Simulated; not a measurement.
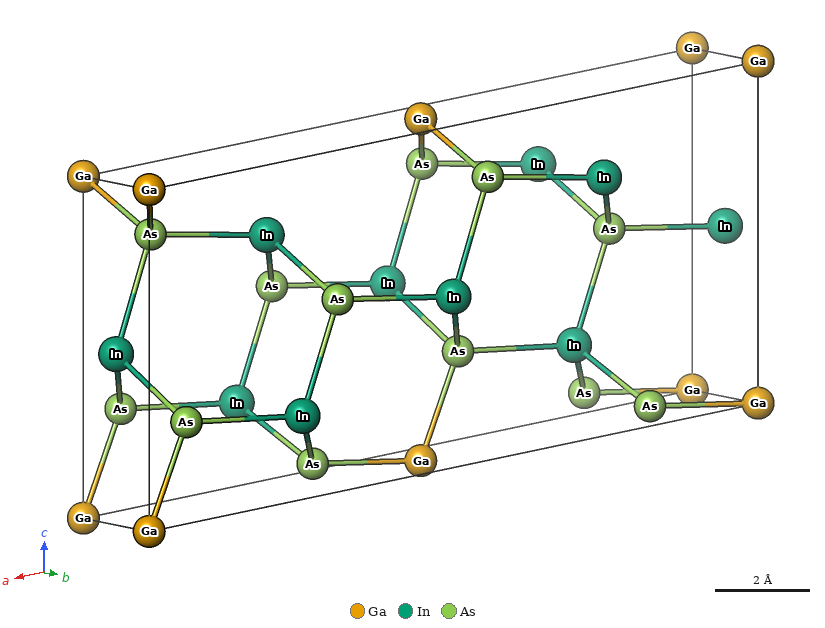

The figure gives a ball-and-stick picture of the atoms, viewed from a general direction. One conventional unit cell is framed, with atoms on its boundary repeated.

In$_{3}$GaAs$_{4}$, space group Cm (No. 8), a = 14.06 Å, b = 4.24 Å, c = 7.35 Å, α = 90.00°, β = 99.95°, γ = 90.00°.

Theory: difference of finished runs, DFT, r2SCAN, plane waves, PAW. Numerical settings: plane waves up to 500 eV.

What does the calculation say: metal or gapped?

A semiconductor at this level, with a gap of 0.13 eV.

Provenance: a structure type filled with these elements by a generator (whether the compound takes this form wasn't checked). Earlier steps of the study, as a rule a relaxation of our own, may have changed the cell and positions, so they can lie some per cent off the listed ones. It was run through an electronic-structure code as a DFT input.
